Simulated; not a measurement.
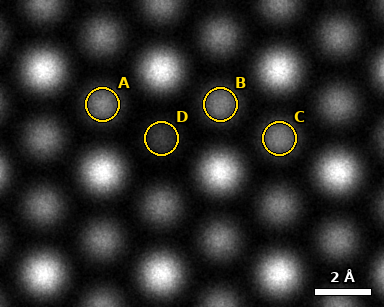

Dark-field STEM-like image of Te (P6_3/mmc, No. 194) along [001]. Simulated incoherent Z contrast: every atom adds Z^1.7 spread by a probe of 1.16 Å full width; channelling and multiple scattering are left out. The probe carries 15 % of its weight in a tail 2.5 times as wide. Shot noise was added.

The sample is 2 repeats (16.6 Å) thick. One point defect was put into the perfect crystal, without relaxing the atoms around it. Brightness is counted from the darkest point of the image. Host structure: the end point of a relaxation with DFT, revPBE, plane waves (420 eV) with PAW, scalar-relativistic; the starting structure was generated, so it need not be a known form of this composition.

> Which ringed column holds the defect, and does it scatter more or less than its equals?

D; it scatters less. The column holds 2 atoms (Te) through the sample, and one Te atom is missing, so its peak drops to about 45 % of that of its equals.

The revPBE relaxation behind this (4 atoms in its input) took 40 s (wall time) on 2 threads of Arm Neoverse V2. The host was shared, so the time is rough. The program was a development build.
